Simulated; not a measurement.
The coordinates of a crystal:

```xyz
6
Lattice="3.7924 0.0085 0.0193 0.0085 3.7930 -0.0097 0.0431 -0.0217 8.3852" Properties=species:S:1:pos:R:3 pbc="T T T"
Zr    0.0157    1.8907    2.2245
Se    0.0460    1.7740    5.1589
Ge    3.7840    3.5914    8.3759
Ge    1.8813    1.7594    0.0183
Zr    1.8691    3.7241    6.1631
Se    1.8308    3.6808    3.1899
```

Question: Summarise the structure in words.

Answer: Its composition is ZrGeSe. There is no symmetry operation other than the lattice translations (P1). It is a distorted form of a primitive tetragonal structure, space group P4/nmm (No. 129) within 0.45 Å: PbFCl type. In the cell are 2 Zr, 2 Ge, 2 Se, which makes 2 formula units.

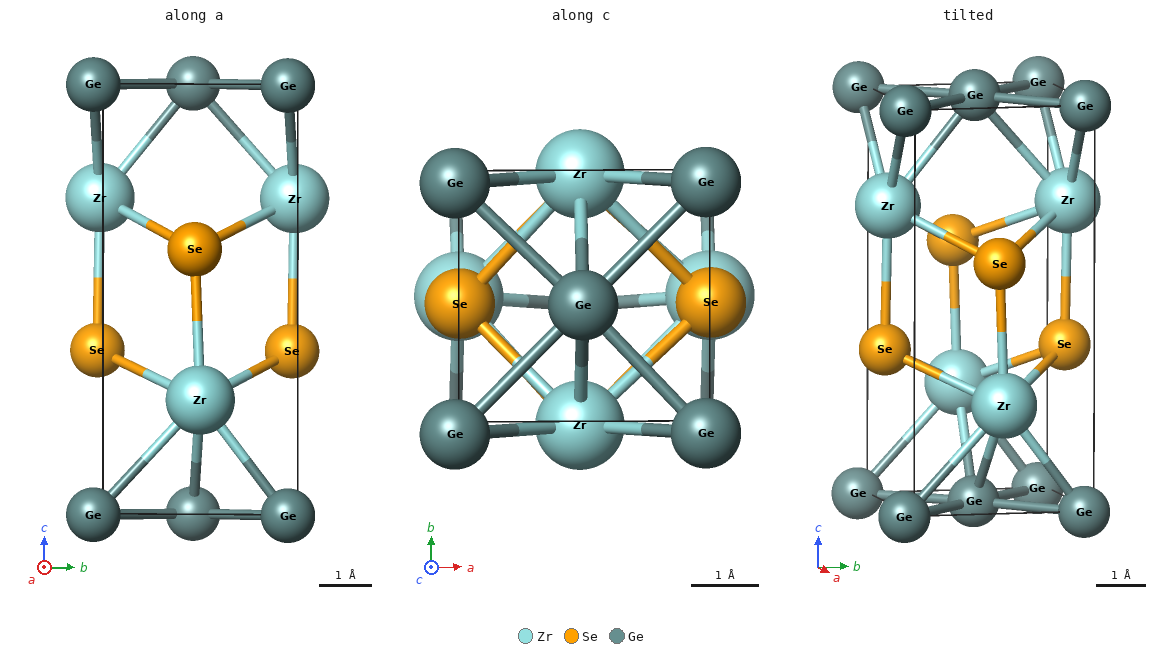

A ball-and-stick rendering, viewed along the a axis, along the c axis and slightly off an axis. The unit cell is drawn as a box.

Where the cell comes from: a known structure type with the cell strained and the atoms shaken on purpose. No relaxation was applied. It was run through an electronic-structure code as a DFT input.

At this level of theory the cell isn't at rest (force components up to 0.8 eV/Å), so its distances can differ from those at equilibrium, the more so the softer the solid.

The run behind this (6 atoms in its input) needed 19 s (wall time) on 2 threads of Arm Neoverse N1, with a peak memory of 0.44 GiB. Launch command: `dft run input.yaml --threads 2 --pin off --max-ram 2560MiB --backend cpu --events-out ev --progress --plain --runs-dir out`. The host was shared, and the program was a development build.
